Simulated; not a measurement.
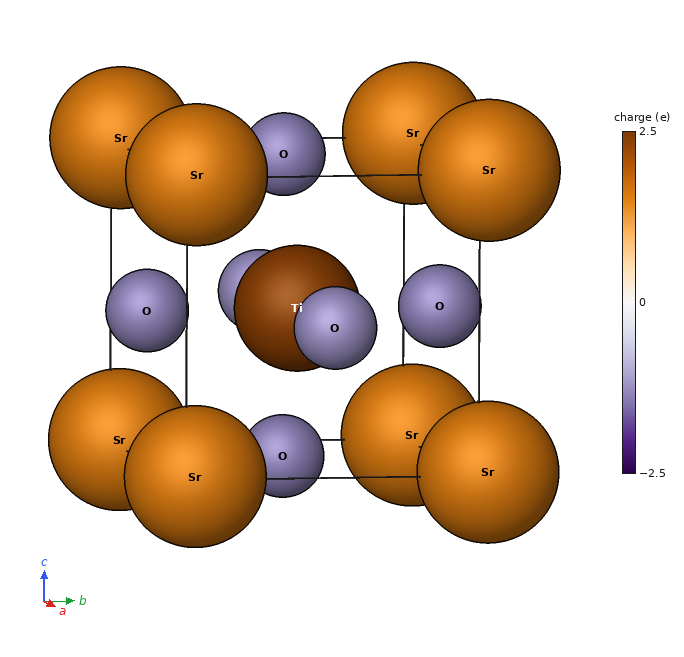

The image is a spheres-only drawing of a crystal, viewed slightly off an axis. Thin lines show the simulation cell, with boundary atoms drawn in all their periodic places. The atoms of this SrTiO$_{3}$ cell are coloured by their Bader charge.

Theory: DFT, PAW plane waves, PBE+U. Numerical settings: an energy cutoff of 420 eV, a 5×5×5 k-point grid, cold smearing of 0.054 eV, U_eff = 3.76 eV on Ti d, U_eff = 2.60 eV on O p, collinear spins.

**Which element is the most positive, and which the most negative?**

Most positive: Ti; most negative: O. Charges: about Sr +1.6 e; Ti +2.4 e; O -1.4 to -1.3 e.

About the cell: it is a generated cell, made by substituting some atoms of a known structure, with the atoms shaken, and it is unrelaxed. It was run through an electronic-structure code as a DFT input.

At this level of theory the cell isn't at rest (compressed, at 7 GPa and forces up to 4.2 eV/Å), so its distances can differ from those at equilibrium, the more so the softer the solid.

Run time: the run behind this (5 atoms in its input) took 75 s of wall time on one thread (processor not recorded). The program was a development build.
